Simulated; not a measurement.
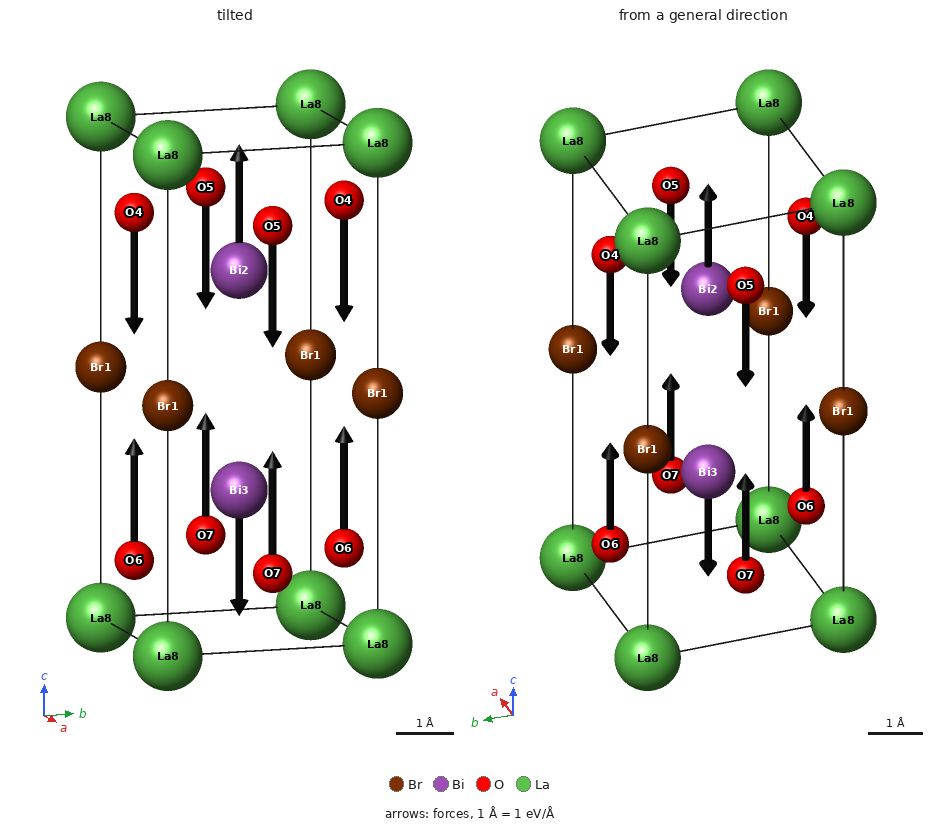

The structure above is drawn in spheres-only style and viewed slightly off an axis and from a general direction. One simulation cell is framed, with atoms on its boundary repeated. The arrows are the computed forces on the atoms.

System: LaBi2BrO4. Run with DFT, PAW plane waves, PBE0 and these settings: plane waves up to 420 eV, a 3×3×1 k-point grid, Fermi-Dirac smearing of 0.026 eV, no spin polarisation.

### Judging by the arrows, is the geometry relaxed?

No. The atoms still feel forces of up to about 1.9 eV/Å, far above a usual threshold of 0.01 to 0.03 eV/Å.

The model is a generated cell, made by putting these elements into a known structure type (the compound may or may not exist in this form); its atoms and cell weren't optimised. An electronic-structure calculation with the program was run on it.

The run behind this (8 atoms in its input) took 44 s of wall time on 2 threads (processor not recorded). The program was a development build.
